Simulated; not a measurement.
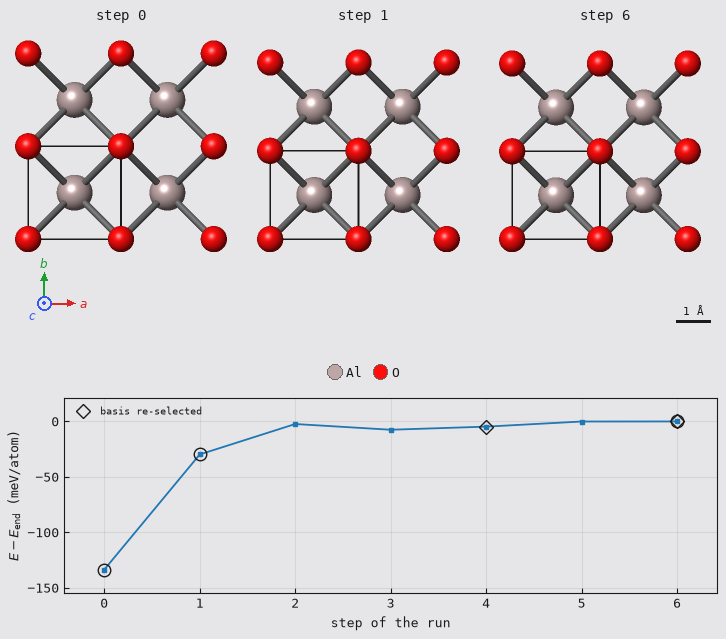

Frames of a relaxation of crystalline AlO (a generated structure, set up in Pm-3m), marked on the history of the run. A ball-and-stick model of the cell of the calculation, repeated 2 × 2 × 1 with one cell outlined, seen along the c axis.

The run lets cell and atoms move.

Theory: Kohn-Sham DFT of a periodic cell, PBE, built-in PAW.

Input
```yaml
crystal:
  lattice:
    - [2.76919, 0.0, 0.0]
    - [0.0, 2.76919, 0.0]
    - [0.0, 0.0, 2.76919]
  atoms:
    - { symbol: Al, position: [0.5, 0.5, 0.5] }
    - { symbol: O, position: [0.0, 0.0, 0.0] }
hamiltonian:
  xc: pbe
  pseudopotentials: { kind: paw }
kpoints:
  mp_grid: { grid: [10, 10, 10] }
scf:
  occupations: { method: fermi_dirac, width: 0.05 }
output:
  forces: true
  stress: true
  eigenvalues: true
  write_density: true
  write_potential: true
  elf: true
  volumetric_format: npy
relax:
  f_tol: 0.01
  max_steps: 40
  cell: { stress_tol: 0.05, p_target: 30.0 }
```

Command:
```bash
dft run input.yaml --threads 2 --pin off --max-ram 5632MiB --backend cpu --events-out ev --progress --plain --runs-dir out
```

Question: What happens along the run?

Answer: Over 4 accepted moves (6 points after the start) the energy rises by 134 meV per atom. With the target pressure of 30 GPa, the enthalpy E + pV changes by −172 meV per atom. All forces vanish by symmetry, so only the cell relaxes. The pressure goes from 0.01 to 30.00 GPa. The SCF was repeated twice at an unchanged geometry on a basis and grid sized afresh for the cell, which shifted the energy by 2.8 meV per atom at most. No atom moves by more than 0.005 Å relative to the cell. Cell: a = b = c 2.769 → 2.619 Å (−5.4 %). Volume −15.4 %. Among the contacts that change: Al–O 2.398 → 2.268 Å. The space group stays Pm-3m (No. 221). Energy changes below include the shifts from bases selected anew. From step 0 to 1: volume −13.9 %, energy +104 meV per atom. From step 1 to 6: volume −1.7 %, energy +29.7 meV per atom.

```
step  E − E(0), meV/atom  pressure, GPa  volume, Å³/atom                      note
   0                0.00           0.01           10.618                          
   1              103.79          26.65            9.139                          
   2              131.20          30.74            8.982                          
   3              126.04          29.99            9.010                          
   4              128.84          29.32            9.010  same geometry, new basis
   5              133.45          30.01            8.985                          
   6              133.51          30.00            8.985  same geometry, new basis
```

Run time: the PBE cell relaxation behind this (2 atoms in its input) needed 4.5 s on 2 threads of Arm Neoverse V1, with a peak memory of 0.27 GiB. The host was shared with other jobs. The program was a development build.
